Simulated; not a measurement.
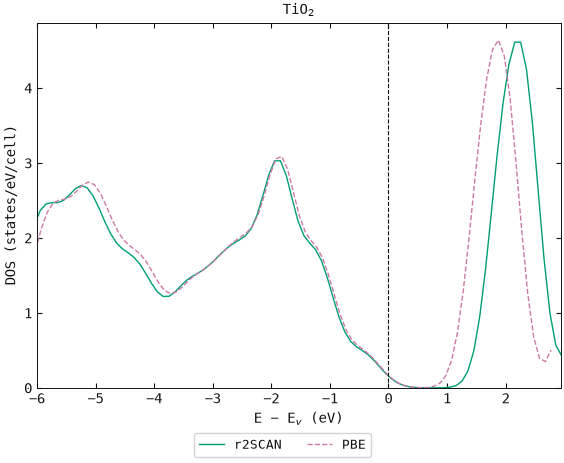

Total densities of states of TiO₂ (fluorite type before straining), space group R-3m (No. 166), 3 atoms in the primitive cell, relaxed with r2SCAN, then under −0.5 % shear 111 strain (a = 3.390 Å, c = 8.261 Å (hexagonal axes)), by two methods on the same cell. The DOS curves are built from the levels of the k mesh with Gaussians 0.55 eV wide, which also blur the band edges; ripples of that width can come from the mesh. Each is counted from its own valence-band top.

Q: What changes from one method to the other?

A: r2SCAN gives a gap of 1.51 eV and PBE gives a gap of 1.15 eV.

Settings. r2SCAN: built-in PAW set, no spin polarisation, no spin-orbit coupling, 10×10×10 k mesh, 500 eV cutoff, fixed occupations. PBE: built-in PAW set, no spin polarisation, no spin-orbit coupling, 10×10×10 k mesh, 420 eV cutoff, Fermi-Dirac smearing of 0.02 eV.

Gaps are the smallest over all k points computed. The cell is at 1 GPa in r2SCAN and 7 GPa in PBE. LDA, GGA and most meta-GGA functionals understate gaps. The cell was built by a generator and needn't be a form met in nature. r2SCAN: the PAW data sets were made with another functional.

Wall time of the runs with 3 atoms in the input: PBE single point, 5.5 s; r2SCAN single point, 12 s. They ran on 2 threads (processor not recorded). Launch command: `dft run input.yaml --threads 2 --pin off --max-ram 2211MiB --backend cpu --events-out ev --progress --plain --runs-dir out`. Each time covers all that its run computed. The program was a development build.
